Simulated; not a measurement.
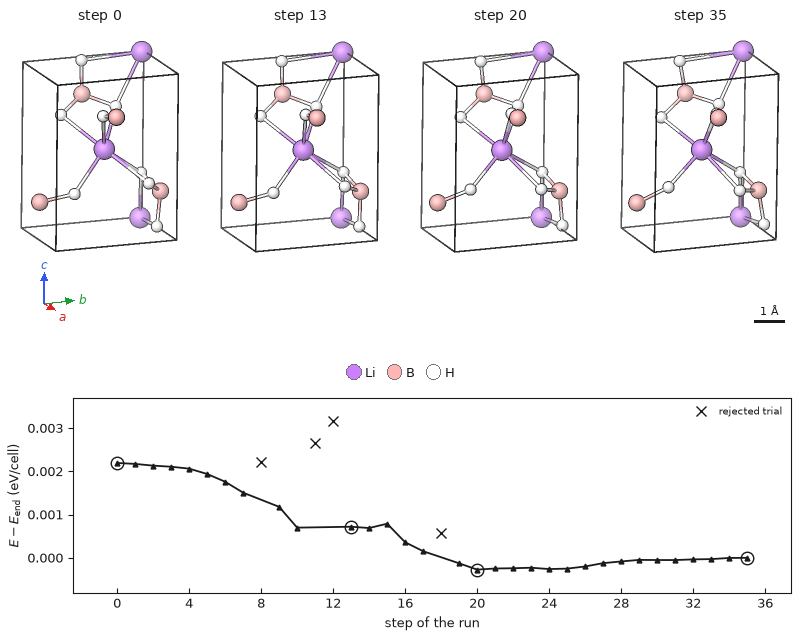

Frames of a relaxation of solid LiBH4 (a generated structure, set up in P1), marked on the history of the run. A ball-and-stick model of the cell of the calculation, seen slightly off an axis.

Level of theory: DFT PBE, scalar-relativistic, plane waves, PAW. Settings: plane-wave cutoff 420 eV; k-point mesh 6 × 6 × 4; occupations fixed; no spin polarisation; cell and atoms relaxed; force threshold 0.001 eV/Å; at most 60 steps.

**What happens along the run?**

The run was cut off at its time limit before the relaxation converged, so the last structure is only a point on the way. The largest moves relative to the cell, 0.49 Å, are those of H atoms. By element the largest moves are H 0.49 Å, Li 0.10 Å, B 0.09 Å. The drawn cell changes as follows: a 4.245 → 4.216 Å (−0.7 %), b 4.256 → 4.304 Å (+1.1 %), c 5.792 → 5.766 Å (−0.5 %), α 87.7° → 86.9°, β 87.9° → 88.9°, γ 89.2° → 90.6°; the volume changes by −0.1 %. Near-neighbour distances that change, for instance: H–Li 2.138 → 2.276 Å, H–Li 2.122 → 2.035 Å, H–Li 2.240 → 2.159 Å, H–Li 2.039 → 1.999 Å. Bond angles that change, for instance: H–Li–H 84.5° → 100.9°, H–Li–H 176.5° → 163.1°, Li–H–B 136.1° → 130.8°. The space group stays P1 (No. 1). After 31 accepted moves (35 points after the start) the energy has fallen by 2.2 meV per cell of the calculation. Largest force component: 0.0031 eV/Å at the start, 0.0011 eV/Å at the end. Pressure: −0.01 GPa at the start and 0.00 GPa at the end. The line search rejected the trial steps at points 8, 11, 12, 18 of the run, counted from 0. Cost: 10 min on 1 thread of Arm Neoverse V1 (shared host), peak memory 0.42 GiB. From step 0 to 13: an H atom moves most (0.23 Å), volume −0.5 %, energy −1.5 meV per cell of the calculation. From step 13 to 20: an H atom moves most (0.22 Å), energy −1.0 meV per cell of the calculation. From step 20 to 35: an H atom moves most (0.17 Å), volume +0.4 %, energy +0.3 meV per cell of the calculation.

```json
{"step": "0", "E − E(0), meV/atom": "0.00", "largest force component, eV/Å": "0.0031", "pressure, GPa": "-0.01", "volume, Å³/atom": "8.708", "note": ""}
{"step": "1", "E − E(0), meV/atom": "0.00", "largest force component, eV/Å": "0.0011", "pressure, GPa": "0.00", "volume, Å³/atom": "8.707", "note": ""}
{"step": "2", "E − E(0), meV/atom": "-0.01", "largest force component, eV/Å": "0.0015", "pressure, GPa": "0.00", "volume, Å³/atom": "8.705", "note": ""}
{"step": "3", "E − E(0), meV/atom": "-0.01", "largest force component, eV/Å": "0.0058", "pressure, GPa": "-0.01", "volume, Å³/atom": "8.704", "note": ""}
{"step": "4", "E − E(0), meV/atom": "-0.01", "largest force component, eV/Å": "0.0090", "pressure, GPa": "-0.02", "volume, Å³/atom": "8.703", "note": ""}
{"step": "5", "E − E(0), meV/atom": "-0.02", "largest force component, eV/Å": "0.0120", "pressure, GPa": "-0.02", "volume, Å³/atom": "8.696", "note": ""}
{"step": "6", "E − E(0), meV/atom": "-0.04", "largest force component, eV/Å": "0.0155", "pressure, GPa": "-0.04", "volume, Å³/atom": "8.687", "note": ""}
{"step": "7", "E − E(0), meV/atom": "-0.06", "largest force component, eV/Å": "0.0071", "pressure, GPa": "-0.01", "volume, Å³/atom": "8.676", "note": ""}
{"step": "8", "E − E(0), meV/atom": "0.00", "largest force component, eV/Å": "0.1334", "pressure, GPa": "-0.28", "volume, Å³/atom": "8.631", "note": "rejected"}
{"step": "9", "E − E(0), meV/atom": "-0.08", "largest force component, eV/Å": "0.0288", "pressure, GPa": "0.07", "volume, Å³/atom": "8.660", "note": ""}
{"step": "10", "E − E(0), meV/atom": "-0.12", "largest force component, eV/Å": "0.0231", "pressure, GPa": "0.04", "volume, Å³/atom": "8.644", "note": ""}
{"step": "11", "E − E(0), meV/atom": "0.04", "largest force component, eV/Å": "0.1834", "pressure, GPa": "-0.44", "volume, Å³/atom": "8.613", "note": "rejected"}
{"step": "13", "E − E(0), meV/atom": "-0.12", "largest force component, eV/Å": "0.0039", "pressure, GPa": "0.00", "volume, Å³/atom": "8.661", "note": ""}
{"step": "14", "E − E(0), meV/atom": "-0.13", "largest force component, eV/Å": "0.0155", "pressure, GPa": "-0.05", "volume, Å³/atom": "8.671", "note": ""}
{"step": "15", "E − E(0), meV/atom": "-0.12", "largest force component, eV/Å": "0.0637", "pressure, GPa": "-0.20", "volume, Å³/atom": "8.680", "note": ""}
{"step": "17", "E − E(0), meV/atom": "-0.17", "largest force component, eV/Å": "0.0106", "pressure, GPa": "-0.03", "volume, Å³/atom": "8.671", "note": ""}
{"step": "18", "E − E(0), meV/atom": "-0.13", "largest force component, eV/Å": "0.1033", "pressure, GPa": "-0.26", "volume, Å³/atom": "8.666", "note": "rejected"}
{"step": "19", "E − E(0), meV/atom": "-0.19", "largest force component, eV/Å": "0.0090", "pressure, GPa": "0.03", "volume, Å³/atom": "8.663", "note": ""}
{"step": "21", "E − E(0), meV/atom": "-0.20", "largest force component, eV/Å": "0.0029", "pressure, GPa": "0.00", "volume, Å³/atom": "8.670", "note": ""}
{"step": "22", "E − E(0), meV/atom": "-0.20", "largest force component, eV/Å": "0.0061", "pressure, GPa": "-0.02", "volume, Å³/atom": "8.674", "note": ""}
{"step": "23", "E − E(0), meV/atom": "-0.20", "largest force component, eV/Å": "0.0208", "pressure, GPa": "-0.05", "volume, Å³/atom": "8.677", "note": ""}
{"step": "24", "E − E(0), meV/atom": "-0.20", "largest force component, eV/Å": "0.0057", "pressure, GPa": "-0.02", "volume, Å³/atom": "8.677", "note": ""}
{"step": "26", "E − E(0), meV/atom": "-0.20", "largest force component, eV/Å": "0.0048", "pressure, GPa": "-0.01", "volume, Å³/atom": "8.686", "note": ""}
{"step": "27", "E − E(0), meV/atom": "-0.19", "largest force component, eV/Å": "0.0078", "pressure, GPa": "-0.02", "volume, Å³/atom": "8.692", "note": ""}
{"step": "28", "E − E(0), meV/atom": "-0.19", "largest force component, eV/Å": "0.0024", "pressure, GPa": "0.00", "volume, Å³/atom": "8.696", "note": ""}
{"step": "30", "E − E(0), meV/atom": "-0.19", "largest force component, eV/Å": "0.0025", "pressure, GPa": "-0.01", "volume, Å³/atom": "8.698", "note": ""}
{"step": "31", "E − E(0), meV/atom": "-0.19", "largest force component, eV/Å": "0.0009", "pressure, GPa": "0.00", "volume, Å³/atom": "8.698", "note": ""}
{"step": "32", "E − E(0), meV/atom": "-0.19", "largest force component, eV/Å": "0.0018", "pressure, GPa": "0.00", "volume, Å³/atom": "8.700", "note": ""}
{"step": "34", "E − E(0), meV/atom": "-0.18", "largest force component, eV/Å": "0.0035", "pressure, GPa": "-0.01", "volume, Å³/atom": "8.702", "note": ""}
{"step": "35", "E − E(0), meV/atom": "-0.18", "largest force component, eV/Å": "0.0011", "pressure, GPa": "0.00", "volume, Å³/atom": "8.702", "note": ""}
```
